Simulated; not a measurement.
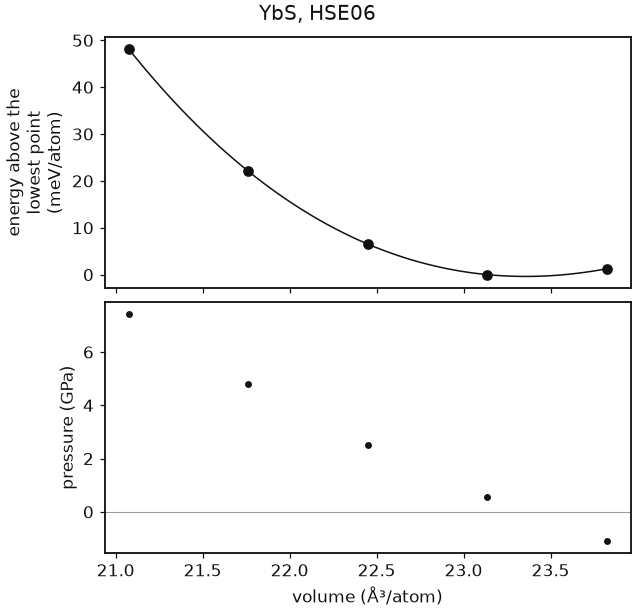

The picture above shows the energy above the lowest point and pressure against volume for YbS, space group Fm-3m (No. 225) (one of a set of cubic test structures, which need not be the stable phase).

Method: equation of state of a cubic crystal from periodic Kohn-Sham density functional theory without spin, third-order Birch-Murnaghan fit to the free energies; pressure corrected for the finite basis (development build). Level: HSE06.

- structure type: rock salt
- atoms in cell: 2
- space group number: 225
- lattice centring: face-centred primitive
- k mesh: 4×4×4
- occupation method: Fermi–Dirac
- occupation width: 0.05 eV
- wave cutoff: 820 eV
- datasets: hand-made PAW
- density tolerance: 1e-10 eV
- bands: 19
- density cutoff ratio: 8
- search for lower states: default
- exchange singularity: regularized

Question: Give the fitted equation-of-state parameters.

Answer: A third-order Birch–Murnaghan fit gives V0 = 23.36 Å³/atom, B0 = 58.6 GPa and B′ = 4.1.

Question: How does the pressure vary with volume?

Answer: It falls from 7.438 GPa at volume 21.07 Å³/atom to −1.110 GPa at 23.82 Å³/atom, and changes sign near 23.37 Å³/atom.

Note: modest k-mesh, values are not fully converged in k.
